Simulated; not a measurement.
Band-structure calculation of MgCl₂ (part 2 of 2)

The same run, continued: MgCl₂ (C2/m, 3 atoms in the cell); DFT, HSE06, plane waves, PAW, no spin polarisation (unnamed code); cutoff 420 eV, 6×6×4 k-mesh, fixed occupations. The structure was built on a prototype by a generator. The geometry comes from this level: r2scan-rvv10 (a point of a series of strains). It belongs to a series of runs on one base structure; here: uniaxial_x strain -0.8%.

Geometry of the input (Å; fractional positions):
```
3.5944  0.0000  0.0000
-1.7972  3.1370  0.0000
0.0000  0.0000  5.8291
Mg 0.0000  0.0000  0.0000
Cl 0.3332  0.6665  0.2355
Cl 0.6668  0.3335  0.7645
```

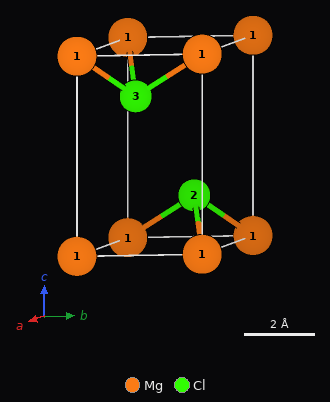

**Figure 1.** The input geometry (ball-and-stick view of the cell of the calculation, seen slightly off an axis; atoms are numbered from 1 in the order of the input).

Output, continued:
```
SCF iter   1: F=—  HF=-4088.354985 eV  |F-HF|=—  |Δ(HF+E_count)|=         —  Δρ=8.39e-4  dr2=4.85e-4  ethr=1.77e-3  ⟨swp⟩=2.0  Hψ=5551  notcnv=0
preconditioner: auto → none  [insulator: Δε(μ)=5.593 eV  Ē_g=13.101 eV  n_scr=22 (ndim 8)  ℏωp=18.3 eV  f_vac=0.062]
iter 2 solved again at ethr=5.37e-8 eV; its pass at ethr=2.02e-6 eV (dr2=1.29e-5 eV) is discarded
SCF iter   2: F=-4088.354582 eV  HF=-4088.354569 eV  |F-HF|=1.34e-5  |Δ(HF+E_count)|=   4.16e-4  Δρ=2.29e-4  dr2=1.29e-5  ethr=5.37e-8  ⟨swp⟩=3.1  Hψ=4226  notcnv=0  defer=4
SCF 1 stopped early in 2 iterations: F = -4088.354582 eV  dr2 = 1.29e-5
  greatest PAW one-centre occupation: 1.000 electrons in one spin orbital (limit 2), on the Mg atom at site 0 (counted from 0), in its partial waves of l = 0
Initial density: handed on by an earlier stage of this run
Initial wavefunctions: those handed on with the density
Functional: x = pbe(κ = 0.804, μ = 0.2195149727645171) + 0.25 (exact − pbe) at short range (hse, ω = 0.20786987370883472 Å⁻¹), c = pbe(β = 0.06672455060314922); HSE06 as pw.x's `hse` composes it (authors' and Libxc's form: `xc: wpbeh`)
Exchange kernel: α = 0.2500, screened, ω = 0.2079 Å⁻¹, Wigner–Seitz truncation, v(0) = 1046.2415 eV·Å³, q-mesh 6×6×4, nearest image of the exchange supercell L = 21.57 Å, pair-density grid 15×15×24, without the augmentation charges, whose exchange is taken in its separable form by FFT convolution over the k-point mesh (sized by the pseudopotential files, 24×24×40 at the most), smooth part of the exact exchange by density-matrix convolution
Frozen-core exchange: fock
SCF iter   1: F=—  HF=-4090.213453 eV  |F-HF|=—  |Δ(HF+E_count)|=         —  Δρ=3.72e-3  dr2=5.09e-3  ethr=5.39e-7  ⟨swp⟩=8.2  Hψ=4117  notcnv=0
preconditioner: auto → none  [insulator: Δε(μ)=6.971 eV  Ē_g=14.969 eV  n_scr=22 (ndim 8)  ℏωp=18.3 eV  f_vac=0.062]
SCF iter   2: F=—  HF=-4090.211407 eV  |F-HF|=—  |Δ(HF+E_count)|=   2.05e-3  Δρ=1.55e-3  dr2=1.25e-3  ethr=5.39e-7  ⟨swp⟩=4.0  Hψ=2748  notcnv=0
SCF iter   3: F=—  HF=-4090.211216 eV  |F-HF|=—  |Δ(HF+E_count)|=   1.91e-4  Δρ=3.43e-4  dr2=4.13e-4  ethr=5.39e-7  ⟨swp⟩=3.6  Hψ=2487  notcnv=0
SCF iter   4: F=—  HF=-4090.214178 eV  |F-HF|=—  |Δ(HF+E_count)|=   2.96e-3  Δρ=3.39e-4  dr2=5.28e-5  ethr=5.39e-7  ⟨swp⟩=4.1  Hψ=2710  notcnv=0
SCF iter   5: F=—  HF=-4090.214168 eV  |F-HF|=—  |Δ(HF+E_count)|=   1.08e-5  Δρ=5.64e-5  dr2=3.79e-6  ethr=2.04e-7  ⟨swp⟩=3.0  Hψ=1872  notcnv=0
SCF iter   6: F=—  HF=-4090.214202 eV  |F-HF|=—  |Δ(HF+E_count)|=   3.44e-5  Δρ=5.23e-5  dr2=2.78e-6  ethr=3.85e-9  ⟨swp⟩=4.7  Hψ=3046  notcnv=0  defer=5
SCF iter   7: F=-4090.214201 eV  HF=-4090.214201 eV  |F-HF|=6.99e-8  |Δ(HF+E_count)|=   7.47e-7  Δρ=9.74e-6  dr2=5.86e-8  ethr=3.85e-9  ⟨swp⟩=3.6  Hψ=2203  notcnv=0
SCF 2 converged in 7 iterations: F = -4090.214201 eV  dr2 = 5.86e-8
  Residual-converged pass: ⟨swp⟩=3.0  Hψ=1990  notcnv=0  max |occ|·‖R‖ = 6.5e-6 eV (tolerance 6.7e-6 eV)  dr2=5.86e-8  dr2_onsite=3.54e-9  max |Δocc| = 0.0e0
hybrid outer 1: dexx = +3.212e-3 eV, tail = 2.49e-5 eV
Exchange kernel: α = 0.2500, screened, ω = 0.2079 Å⁻¹, Wigner–Seitz truncation, v(0) = 1046.2415 eV·Å³, q-mesh 6×6×4, nearest image of the exchange supercell L = 21.57 Å, pair-density grid 15×15×24, without the augmentation charges, whose exchange is taken in its separable form by FFT convolution over the k-point mesh (sized by the pseudopotential files, 24×24×40 at the most), smooth part of the exact exchange by density-matrix convolution
Frozen-core exchange: fock
SCF iter   1: F=—  HF=-4090.214150 eV  |F-HF|=—  |Δ(HF+E_count)|=         —  Δρ=2.28e-5  dr2=4.05e-7  ethr=5.18e-7  ⟨swp⟩=2.3  Hψ=1708  notcnv=0
preconditioner: auto → none  [insulator: Δε(μ)=7.003 eV  Ē_g=14.979 eV  n_scr=22 (ndim 8)  ℏωp=18.3 eV  f_vac=0.067]
SCF iter   2: F=—  HF=-4090.214150 eV  |F-HF|=—  |Δ(HF+E_count)|=   3.78e-8  Δρ=1.11e-5  dr2=3.87e-8  ethr=1.22e-9  ⟨swp⟩=3.9  Hψ=2536  notcnv=0  defer=1
SCF iter   3: F=—  HF=-4090.214150 eV  |F-HF|=—  |Δ(HF+E_count)|=   8.74e-8  Δρ=2.92e-6  dr2=2.93e-9  ethr=1.27e-10  ⟨swp⟩=4.4  Hψ=2416  notcnv=0  defer=18
SCF iter   4: F=-4090.214150 eV  HF=-4090.214150 eV  |F-HF|=1.27e-11  |Δ(HF+E_count)|=  3.67e-10  Δρ=4.64e-7  dr2=1.62e-10  ethr=1.06e-11  ⟨swp⟩=3.2  Hψ=2284  notcnv=0  defer=5
SCF 3 converged in 4 iterations: F = -4090.214150 eV  dr2 = 1.62e-10
  Residual-converged pass: ⟨swp⟩=3.0  Hψ=1658  notcnv=0  max |occ|·‖R‖ = 5.3e-7 eV (tolerance 5.4e-7 eV)  dr2=1.65e-10  dr2_onsite=2.49e-12  max |Δocc| = 0.0e0
hybrid outer 2: dexx = +9.961e-8 eV, tail = 9.43e-9 eV, Δε = 2.09e-3 eV (about 7.53e-5 eV left of the loop's levels), ΔF = 1.25e-3 eV/Å (tail 4.52e-4)
NSCF: frozen V_eff on 6 k-points
hybrid SCF converged: 2 outer / 11 inner (+2 warm-up), last move |dexx| = 9.96e-8 eV, tail = 9.43e-9 eV
Stability not checked: this state was not tested for a lower state beside it, because the functional holds exact exchange (a hybrid, or Hartree-Fock), whose exchange loop this test does not read (fock_operator; see scf.lower_state_search)
Free energy (F): -4090.214150 eV
Frozen-core exchange: fock
Harris-Foulkes:  -4090.214150 eV  (|F-HF|=1.27e-11)
Internal energy: -4090.214150 eV  (E = F + TS)
E sigma→0 (E₀):  -4090.214150 eV
Fermi energy:    1.397998 eV
--- Per-component energies (eV) ---
  E_band       = -459.255695
  E_kinetic    = 400.651742
  E_local      = -2384.712459  (includes V_loc(G=0)·N_el)
  E_nonlocal   = 151.173843
  E_hartree    = 867.405532
  E_xc         = -196.905766
  E_vxc        = -226.396031  (∫ρ·V_xc dr)
  E_exx        = -82.317075  (= α·E_x^exact, valence–valence)
  E_paw        = -1578.255048  (= ΣΔE_a)
  E_vpaw       = 29.849716  (= ΣTr[D̂ρ^β])
  E_aug_tail   = 0.000179  (compensation charges beyond the density's cutoff)
  E_ewald      = -1266.997916
  E_core_change = -0.257181  (= ΣΔE_core)
  E_smearing   = -0.000000  (= −TS)
  E_closure    = -0.000000  (closes the sum)
  Σ components = -4090.214150   (vs F -4090.214150, Δ=4.55e-13)
--- Forces (eV/Å), atoms counted from 1 ---
  atom   1  Mg    -0.00000000     0.00000000     0.00000000
  atom   2  Cl    -0.00000000    -0.00064304    -0.09305117
  atom   3  Cl     0.00000000     0.00064304     0.09305117
  max |Σ_I F_I| component: 7.89e-31 eV/Å
--- Stress (GPa, compression-positive) ---
        1.425834      -0.000000      -0.000000
       -0.000000       0.986348      -0.015920
       -0.000000      -0.015920       1.019933
  P = ⅓ Tr σ = 1.1440 GPa (11.440 kbar)
--- Band table (eV; the first three rows and the last of 47) ---
  k-point 0: bands = ["-76.7881", "-41.6907", "-41.6873", "-41.6869", "-13.8069", "-12.8748", "-2.1460", "0.6199", "0.6492", "1.1110", "1.1392", "1.3980", "8.4006", "9.8519", "13.1943", "13.2987"]
  k-point 1: bands = ["-76.7881", "-41.6907", "-41.6873", "-41.6869", "-13.7378", "-12.9672", "-1.8008", "0.6549", "0.6842", "0.8456", "1.0746", "1.1017", "8.9413", "9.9153", "13.0890", "13.1919"]
  k-point 2: bands = ["-76.7881", "-41.6907", "-41.6873", "-41.6869", "-13.6479", "-13.0801", "-1.2615", "0.1255", "0.6977", "0.7270", "1.0290", "1.0565", "9.6081", "9.8981", "13.0158", "13.1175"]
  k-point 46: bands = ["-76.7877", "-41.6941", "-41.6905", "-41.6887", "-12.9607", "-12.7253", "-2.0194", "-1.6426", "-0.5907", "-0.1385", "0.3724", "0.7901", "10.3449", "11.0468", "11.9357", "13.2347"]
```

File bands.tsv:
```
# k_distance	band_0	band_1	band_2	band_3	band_4	band_5	band_6	band_7	band_8	band_9	band_10	band_11	band_12	band_13	band_14	band_15
# fermi_ev = 1.397998
# lock_threshold_ev = 1e-6
# [0, 0, 0] at k_distance = 0.000000
# [0.5, 0, 0] at k_distance = 1.007296
# [0.3333333333, 0.3333333333, 0] at k_distance = 1.586615
# [0, 0, 0.5] at k_distance = 2.864469
# [0.5, 0, 0.5] at k_distance = 3.871765
# [0.3333333333, 0.3333333333, 0.5] at k_distance = 4.451084
# levels_relative_to = fermi_ev
# free_energy_ev = -4090.214150
# largest_residual_norms_ev = 5.289e-5 1.014e-4 1.266e-4 1.583e-4 1.578e-4 1.576e-4 6.070e-4 5.959e-4 7.057e-4 8.424e-4 5.845e-4 5.336e-4 8.382e-4 8.800e-4 1.378e-3 1.771e-3
0.000000	-78.186121	-43.088725	-43.085265	-43.084852	-15.204886	-14.272806	-3.543992	-0.778103	-0.748795	-0.287045	-0.258797	0.000000	7.002561	8.453918	11.796300	11.900682
1.007296	-78.185715	-43.093021	-43.087874	-43.086403	-14.366076	-14.114880	-3.683657	-2.947585	-1.742097	-1.556765	-0.866743	-0.649414	8.158831	9.348827	9.625218	12.048842
1.586615	-78.185671	-43.090769	-43.090489	-43.087005	-14.179956	-14.174506	-3.305690	-2.562842	-2.562703	-1.820640	-1.168377	-1.145930	8.845429	11.227159	11.257659	11.285912
2.864469	-78.186120	-43.088725	-43.085264	-43.084851	-15.045856	-14.478118	-2.659469	-1.272522	-0.700343	-0.671000	-0.368996	-0.341541	8.210059	8.500072	11.617753	11.719519
3.871765	-78.185714	-43.093019	-43.087875	-43.086404	-14.307365	-14.170987	-3.789601	-3.356286	-1.402195	-1.054363	-0.846168	-0.793323	8.162348	8.971113	9.936088	11.189699
4.451084	-78.185673	-43.090767	-43.090487	-43.087005	-14.175509	-14.172566	-3.092504	-2.950668	-2.946572	-2.134817	-0.591137	-0.578438	9.685678	10.276684	10.297377	11.765600
```

File rho_z.tsv:
```
# z_ang	rho[e/angstrom^3]
# format = dft-planar-average/11
# lattice	3.594410842	-0.000000000	0.000000000
# lattice	-1.797205421	3.137006048	0.000000000
# lattice	0.000000000	0.000000000	5.829116998
# sites	3
# site	12	0.000000000	0.000000000	0.000000000
# site	17	0.000000000	2.090694395	1.372974072
# site	17	1.797205421	1.046311653	4.456142926
0.000000	1.223459e0
0.145728	1.058757e0
0.291456	7.006234e-1
0.437184	4.052909e-1
0.582912	2.969904e-1
0.728640	3.232574e-1
0.874368	3.876022e-1
1.020095	4.339220e-1
1.165823	4.460017e-1
1.311551	4.362132e-1
1.457279	4.255068e-1
1.603007	4.154106e-1
1.748735	3.854888e-1
1.894463	3.213740e-1
2.040191	2.372704e-1
2.185919	1.602645e-1
2.331647	1.033813e-1
2.477375	6.577661e-2
2.623103	4.309588e-2
2.768831	3.118380e-2
2.914558	2.752003e-2
3.060286	3.118380e-2
3.206014	4.309588e-2
3.351742	6.577661e-2
3.497470	1.033813e-1
3.643198	1.602645e-1
3.788926	2.372704e-1
3.934654	3.213740e-1
4.080382	3.854888e-1
4.226110	4.154106e-1
4.371838	4.255068e-1
4.517566	4.362132e-1
4.663294	4.460017e-1
4.809022	4.339220e-1
4.954749	3.876022e-1
5.100477	3.232574e-1
5.246205	2.969904e-1
5.391933	4.052909e-1
5.537661	7.006234e-1
5.683389	1.058757e0
```

Results in brief:

```json
{"quantity": "outcome", "value": "converged"}
{"quantity": "space group (tolerance 0.01 Å)", "value": "C2/m (12)"}
{"quantity": "electrons treated", "value": "24"}
{"quantity": "free energy", "value": "−4090.2142 eV"}
{"quantity": "Fermi energy", "value": "1.398 eV"}
{"quantity": "gap on the k-point mesh", "value": "7.00 eV"}
{"quantity": "pressure", "value": "1.14 GPa"}
{"quantity": "largest force (length of the vector)", "value": "0.093 eV/Å"}
{"quantity": "hardware", "value": "4 threads of an x86-64 CPU, shared host"}
{"quantity": "wall time", "value": "18 s (CPU time 61 s)"}
{"quantity": "peak memory", "value": "1.6 GiB"}
```

Notes:

The program warns: the exchange loop's threshold is looser than advised for the stress; the SCF threshold is looser than advised for the printed stress.
